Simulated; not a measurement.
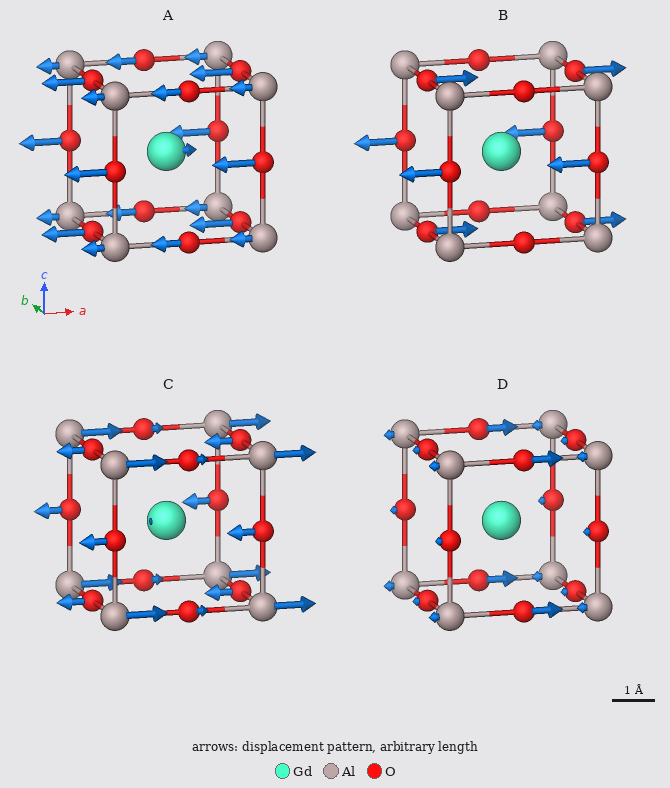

Four optical modes of a crystal of GdAlO$_{3}$ (a generated structure) at the zone centre, in no order (one member of each degenerate set). The blue arrows give the relative displacements of the atoms. The picture is a ball-and-stick view of the cell of the calculation, seen slightly off an axis. Only the shorter bonds are drawn.

All numbers below come from DFT PBE, scalar-relativistic, plane waves, PAW. Settings: plane-wave cutoff 420 eV; k-point mesh 8 × 8 × 8; occupations gaussian; smearing width 0.02 eV; collinear spin.

Frequencies are those without the non-analytic (LO–TO) term.

**Rank the modes by frequency, softest first.**

A (40i cm⁻¹), B (228 cm⁻¹), C (413 cm⁻¹), D (723 cm⁻¹). A, T₁u: All motion is along a; the kinetic energy is shared as O 58 %, Gd 31 %, Al 11 %. B, T₂u: The Gd and Al atoms stay at rest; all motion is along a; atoms of one kind move against one another, with no net shift of their sublattice. C, T₁u: All motion is along a; the kinetic energy is shared as Al 63 %, O 36 %, Gd 1 %. D, T₁u: The Gd atoms stay at rest; all motion is along a; it stretches short Al–O bonds (1.87 Å); the kinetic energy is shared as O 86 %, Al 14 %.

Time and hardware: the PBE phonon run behind this needed 8.7 min on one thread of Intel Xeon 6975P-C (Granite Rapids), with a peak memory of 1.7 GiB. The command was `dft run input.yaml --threads 1 --pin off --max-ram 2560MiB --backend cpu --events-out ev --progress --plain --runs-dir out`. The host was shared, so the time is rough. The program was a development build.
